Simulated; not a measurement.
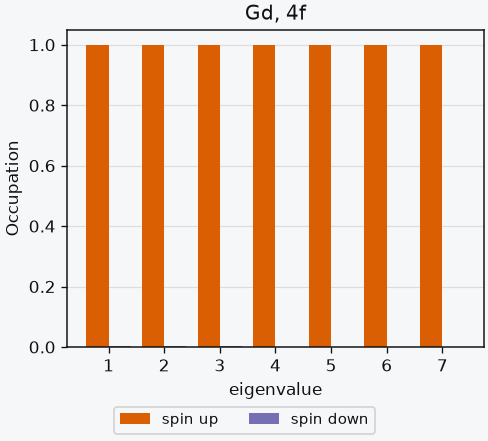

Eigenvalues of the local occupation matrix of the f shell (Löwdin-orthogonalised atomic projectors). System: GdTl3, space group Pm-3m, 4 atoms in the cell, AuCu3 type. Level of theory: DFT revPBE + D4+U, scalar-relativistic, plane waves, PAW, Ueff = 6 eV on Gd f, spin-polarised, 6×6×6 k mesh, 420 eV cutoff, Gaussian smearing of 0.05 eV.

Counting eigenvalues over 0.6 as filled, Gd has 7 filled f states (f⁷), 7 up and 0 down; the eigenvalues sum to 7.0.

Spin-orbit coupling is left out, which matters for Tl and Gd. Open shells can settle in several states, and this one need not be the lowest.

Time and hardware: the run behind this (4 atoms in its input) took 13 s of wall time on 4 threads of AMD EPYC (Zen 3), with a peak memory of 0.63 GiB. The host was shared, and the program was a development build.
